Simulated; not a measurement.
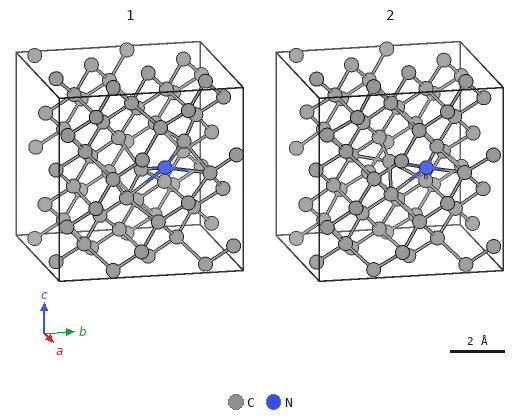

Two geometries of a defect cell of composition C$_{64}$N (cell charge −3), drawn at one scale. One is the start of a relaxation, the other its converged end. The picture is a ball-and-stick view of the cell of the calculation (origin shifted), seen slightly off an axis.

All numbers below come from an electronic-structure code, DFT, PBEsol, PAW, plane waves. (plane-wave cutoff 420 eV; k-point mesh 1 × 1 × 1; mesh shifted by (0.25, 0.25, 0.25); no spin polarisation; atoms relaxed in a fixed cell; force threshold 0.03 eV/Å; at most 80 steps)

### Which geometry has the lower energy?

Structure 1 is the relaxed one. The largest move is that of a C atom, 0.54 Å along [2 3 −2]. By element the largest moves are C 0.54 Å, N 0.27 Å. The lattice vectors keep their values. Near-neighbour distances that change, for instance: C–C 1.723 → 2.237 Å, C–C 1.003 → 1.485 Å, C–N 1.746 → 2.139 Å, C–N 1.608 → 1.285 Å. Among the angles between lasting bonds that change: C–C–N 62.1° → 99.4°, C–C–C 91.5° → 118.7°, C–C–C 133.1° → 108.0°. Over 9 geometry steps the energy falls by 19.907 eV per cell of the calculation. Largest force component: 47 eV/Å at the start, 0.024 eV/Å at the end. Cost: 30 s on 7 threads of Arm Neoverse-V2, peak memory 0.84 GiB.

Limits of the set-up: the periodic images lie only 7.1 Å apart, so the values are limited by the cell's size; the cell is charged, on a uniform background, and energies carry no finite-size correction.
